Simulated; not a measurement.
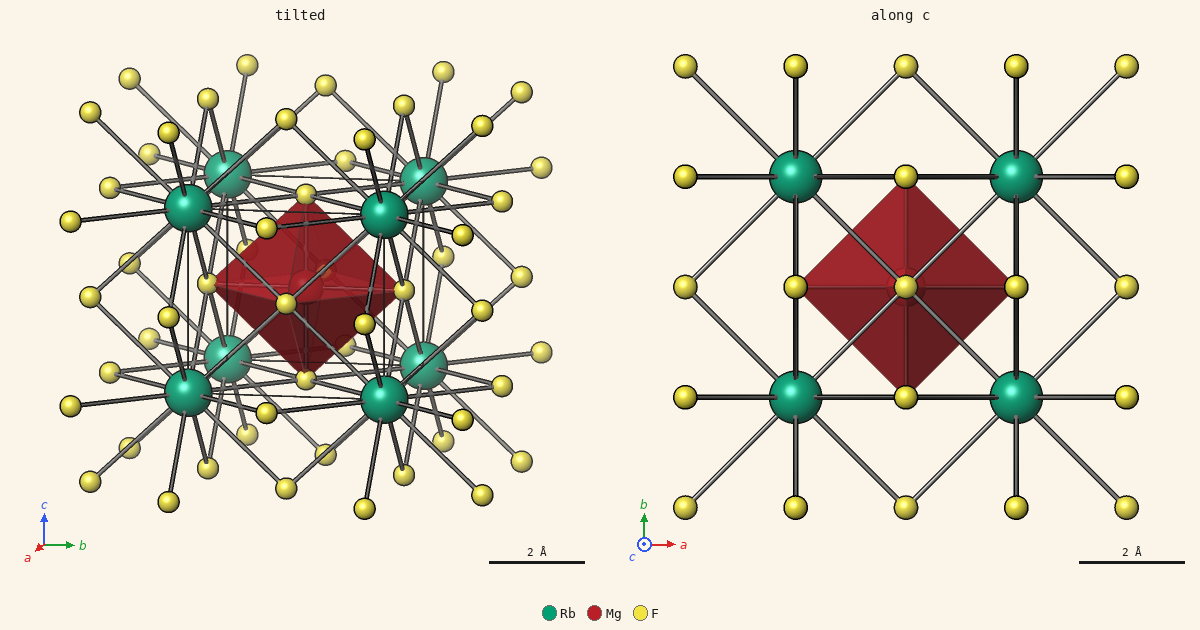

Drawn in the polyhedral manner and seen slightly off an axis and along the c axis. The lines enclose the conventional unit cell; boundary atoms appear with their images. A few atoms beyond the faces are included.

RbMgF3, space group P4/mmm (No. 123), a = 4.222 Å, b = 4.222 Å, c = 3.958 Å, α = 90.00°, β = 90.00°, γ = 90.00°. Starting structure: a structure type filled with these elements by a generator (whether the compound takes this form wasn't checked). The cell was then strained or its atoms displaced on purpose. It was run through an electronic-structure code as a DFT input.

This one geometry was computed with an electronic-structure code (DFT, plane waves, PAW) at three levels of theory: r2SCAN, HSE06 and PBE. It was relaxed with r2SCAN and then strained.

Which level gives the highest pressure at this volume, and what does that say about its equilibrium volume?

Answer. Highest: PBE (0.3 GPa), which points to the largest equilibrium volume. Lowest, with the smallest volume: r2SCAN (-3.2 GPa). Levels within 0.5 GPa of each other can't be told apart.

How does the band gap change with the level of theory?

Answer. PBE: a gap of 6.90 eV, indirect; r2SCAN: a gap of 7.84 eV, indirect; HSE06: a gap of 9.13 eV, indirect.

Collect the results in a table.

Answer.
| level | cutoff (eV) | k-mesh of the run's cell | gap (eV) | pressure (GPa) |
| --- | --- | --- | --- | --- |
| r2SCAN | 500 | 6×6×6 | 7.84 | -3.2 |
| HSE06 | 420 | 4×4×4 | 9.13 | -2.0 |
| PBE | 420 | 6×6×6 | 6.90 | 0.3 |

Gaps are taken on the k-mesh or band path of each run.

Wall time of the runs with 5 atoms in the input: PBE single point, 5.5 s; r2SCAN single point, 12 s; HSE06 single point, 70 s. They ran on 2 threads of Arm Neoverse N1. Launch command: `dft run input.yaml --threads 2 --pin off --max-ram 2211MiB --backend cpu --events-out ev --progress --plain --runs-dir out`. Each time covers all that its run computed. The hosts were shared, so the times are rough. The program was a development build.
